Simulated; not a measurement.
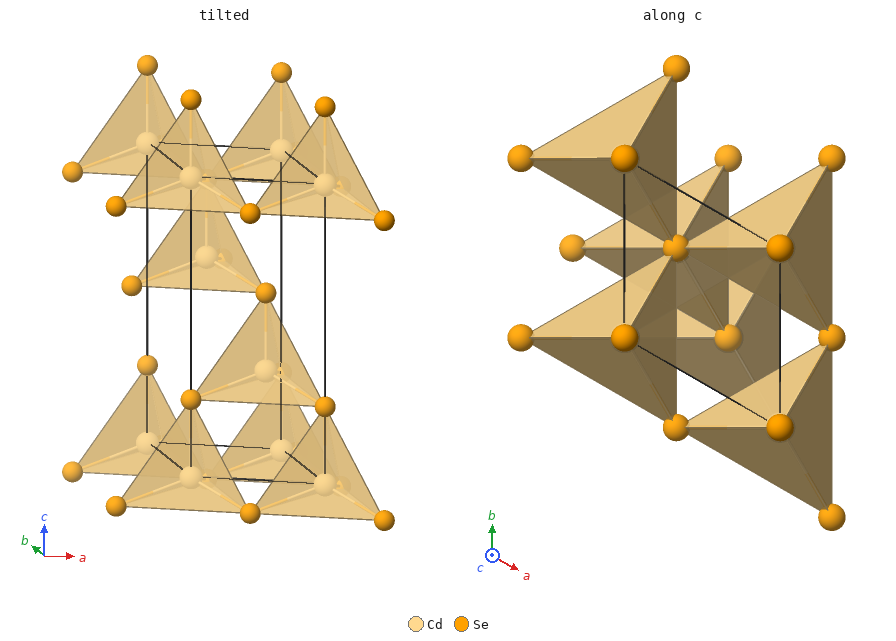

A polyhedral rendering, viewed slightly off an axis and along the c axis. The wireframe shows the conventional unit cell. A few atoms beyond the faces are included.

CdSe, space group R3m (No. 160), a = 4.512 Å, b = 4.512 Å, c = 10.255 Å, α = 90.00°, β = 90.00°, γ = 120.00°. It goes back to a structure type filled with these elements by a generator (whether the compound takes this form wasn't checked). The cell was then strained or its atoms displaced on purpose. It went into a calculation with the program.

This one geometry was computed with an electronic-structure code (DFT, plane waves, PAW) at four levels of theory: PBE, HSE06, r2SCAN and r2SCAN with spin-orbit coupling. It was relaxed with r2SCAN and then strained.

How does the band gap change with the level of theory?

Answer. PBE: a gap of 0.36 eV, indirect; r2SCAN with spin-orbit coupling: a gap of 0.70 eV, indirect; r2SCAN: a gap of 0.77 eV, indirect, though the smallest direct gap is only 4 meV larger; HSE06: a gap of 1.20 eV, direct.

Collect the results in a table.

Answer.
| level | cutoff (eV) | k-mesh of the run's cell | gap (eV) | pressure (GPa) |
| --- | --- | --- | --- | --- |
| PBE | 420 | 8×8×8 | 0.36 | -0.7 |
| HSE06 | 420 | 6×6×6 | 1.20 | -1.9 |
| r2SCAN | 500 | 8×8×8 | 0.77 | -2.1 |
| r2SCAN with spin-orbit coupling | 500 | 8×8×8 | 0.70 | -2.2 |

Gaps are taken on the k-mesh, the band path or extra points of each run.

Cost: 4 timed runs behind this (inputs of 2 atoms) took 2.7 to 34 s of wall time each, on 2 threads of AMD EPYC 7R13 (Zen 3), plus one NVIDIA H100 GPU for 2 of the runs. Of these: PBE single point, 2.7 s on 2 threads; r2SCAN single point, 6.4 s on 2 threads; HSE06 single point, 34 s on one NVIDIA H100 GPU, with 2 threads. The times give a sense of scale, and aren't a controlled comparison. The hosts were shared with other jobs. The program was a development build.
